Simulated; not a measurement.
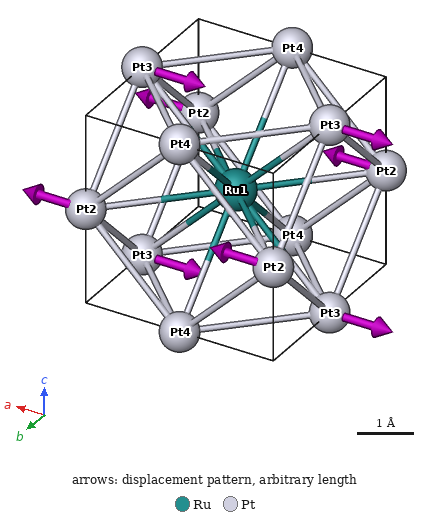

The lowest optical mode of a crystal of RuPt3 (a generated structure), space group Pm-3m (No. 221), at the zone centre. Displacements are drawn as purple arrows; their common scale and sign are arbitrary. The picture is a ball-and-stick view of the cell of the calculation, seen from a free direction.

These are results of DFT PBE, scalar-relativistic, plane waves, PAW, not measurements. Settings: plane-wave cutoff 420 eV; k-point mesh 12 × 12 × 12; occupations fermi dirac; smearing width 0.15 eV; no spin polarisation.

The frequencies depend somewhat on the k-mesh and the smearing.

> Is this crystal at a minimum with respect to the drawn distortion?

Yes: this softest mode has a real frequency, and so have all others here. That speaks for this wave vector alone: the rest of the zone isn't judged here. This is the T₂u mode (triply degenerate; one member of the set is drawn) at 119 cm⁻¹, the lowest optical level, silent by symmetry (neither infrared- nor Raman-active). The Ru atoms stay at rest; atoms of one kind move against one another, with no net shift of their sublattice.

Cost: the PBE phonon run behind this took 27 min of wall time on one thread of Intel Xeon 6975P-C (Granite Rapids), with a peak memory of 1.7 GiB. Launch command: `dft run input.yaml --threads 1 --pin off --max-ram 2560MiB --backend cpu --events-out ev --progress --plain --runs-dir out`. The host was shared, and the program was a development build.
